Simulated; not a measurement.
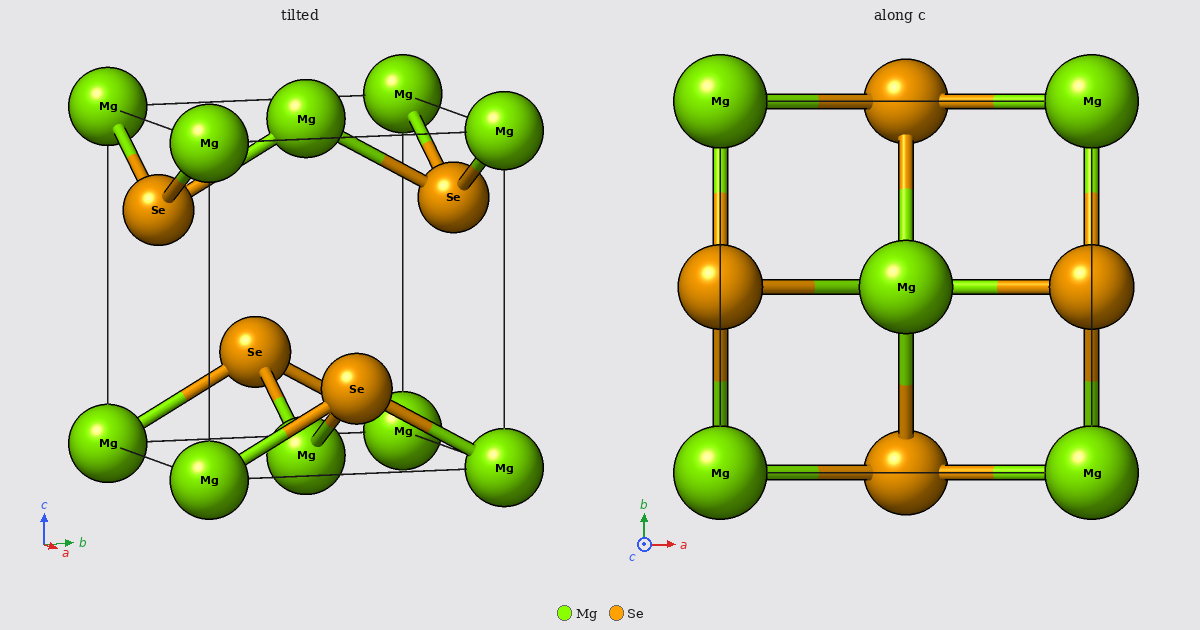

Ball-and-stick drawing of the structure, looking slightly off an axis and along the c axis. The parallelepiped is the conventional unit cell. Cell: a = 4.60 Å, b = 4.60 Å, c = 5.01 Å, α = 90.00°, β = 90.00°, γ = 90.00°.

Origin of the cell: a structure type filled with these elements by a generator (whether the compound takes this form wasn't checked). Earlier steps of the study, as a rule a relaxation of our own, may have changed the cell and positions, so they can lie some per cent off the listed ones. An electronic-structure calculation with the program was run on it.

Characterise what is shown.

Formula: MgSe. Its lattice is primitive tetragonal, its space group P4/nmm (No. 129). Content of the cell: 2 Mg, 2 Se (Z = 2). Mg is linked to four Se in a distorted tetrahedral arrangement at about 2.6 Å. Each Se atom is coordinated by four Mg at about 2.6 Å. The contacts within bonding distance build MgSe layers parallel to (001).

The calculation used DFT PBE, scalar-relativistic, plane waves, PAW, with a basis cut at 420 eV, the zone sampled with 6×6×6 points, Gaussian smearing of 0.02 eV, no spin polarisation.

Does it come out as a metal, or with a gap?

A semiconductor at this level, with a gap of 2.24 eV, direct.

How charged are the atoms, by the Bader scheme?

Mg +1.60 e; Se -1.60 e.

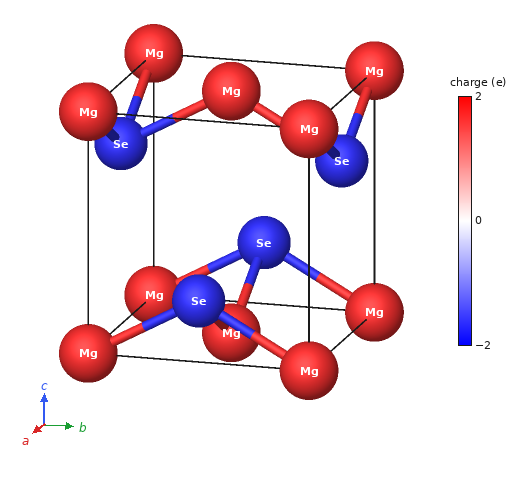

The atoms coloured by those charges. The run's cell of 4 atoms is drawn.

Is this an equilibrium geometry for the method given?

Yes. All forces vanish to within 0.01 eV/Å. The pressure is 0.0 GPa, close to zero.

Time and hardware: the PBE single point behind this (4 atoms in its input) took 63 s of wall time on one thread of Intel Xeon at 2.7 GHz, with a peak memory of 0.54 GiB. The command was `dft run input.yaml --threads 1 --pin off --max-ram 2560MiB --backend cpu --events-out ev --progress --plain --runs-dir out`. The host was shared, so the time is rough. The program was a development build.
